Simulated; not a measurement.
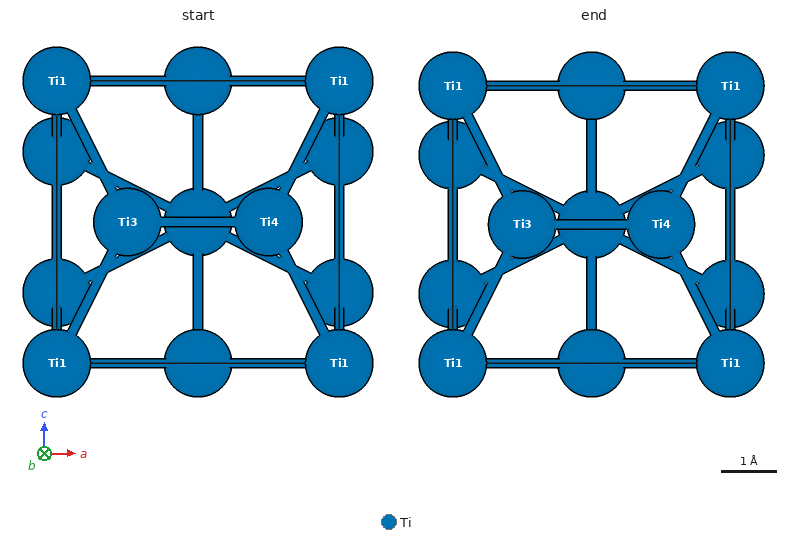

The structure of a crystal of Ti (a generated structure, set up in Pm-3n) before (left) and after (right) a relaxation, at one scale.

The picture is a ball-and-stick view of the cell of the calculation, seen along the b axis.

Phase: A15.

Computed with an electronic-structure code, DFT, PBEsol, plane waves (420 eV) with PAW, scalar-relativistic. (plane-wave cutoff 420 eV; k-point mesh 5 × 5 × 5; occupations fermi dirac; smearing width 0.1 eV; no spin polarisation; cell and atoms relaxed; force threshold 0.01 eV/Å; at most 60 steps)

### Describe what moved and what it gained.

The atoms keep their places relative to the cell (all moves are under 0.005 Å). The volume changes by −5.1 %, with a = b = c 5.208 → 5.117 Å (−1.7 %). Among the contacts that change: Ti–Ti 3.189 → 3.134 Å, Ti–Ti 2.911 → 2.861 Å, Ti–Ti 2.604 → 2.559 Å. The space group stays Pm-3n (No. 223). The energy falls by 14.9 meV per atom in 2 accepted moves (4 points after the start). All forces vanish by symmetry, so only the cell relaxes. The pressure goes from −5.09 to 0.03 GPa. The line search rejected the trial step at point 1 of the run, counted from 0. At 1 point the geometry stayed and the basis and grid were re-selected for the new cell (energy shift of 0.1 meV per atom at most each time). The program noted that a PAW file was made for another functional than the run's. Cost: 8.8 s on 4 threads of AMD EPYC 7R43 64-Core Processor (Zen 3), with other jobs on the host, peak memory 0.6 GiB.
